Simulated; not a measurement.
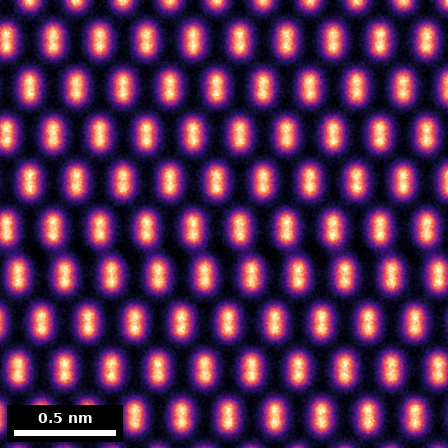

Integrated-DPC-like image of Si (P6_3/mmc, No. 194) along [101]. Simulated as the projected potential of neutral atoms (B = 0.5 Å²) blurred by a 0.50 Å probe, the thin-sample limit of integrated differential phase contrast. Shot noise was added.

One planar defect was built into the perfect crystal by geometry alone, without relaxation. Host structure: the input geometry of a calculation; the starting structure was generated, so it need not be a known form of this composition.

### Where does the periodic pattern break, and how?

A planar fault (a stacking fault) runs horizontally about 12 Å below the top edge. The part above it is shifted along the boundary by 1/4 of the 2.29 Å repeat of the rows (0.6 Å to the right, the same as 1.7 Å to the left); both parts keep the same orientation.

Timing: the calculation behind this (2 atoms in its input) took 1.5 s of wall time on 2 threads (processor not recorded). The program was a development build.
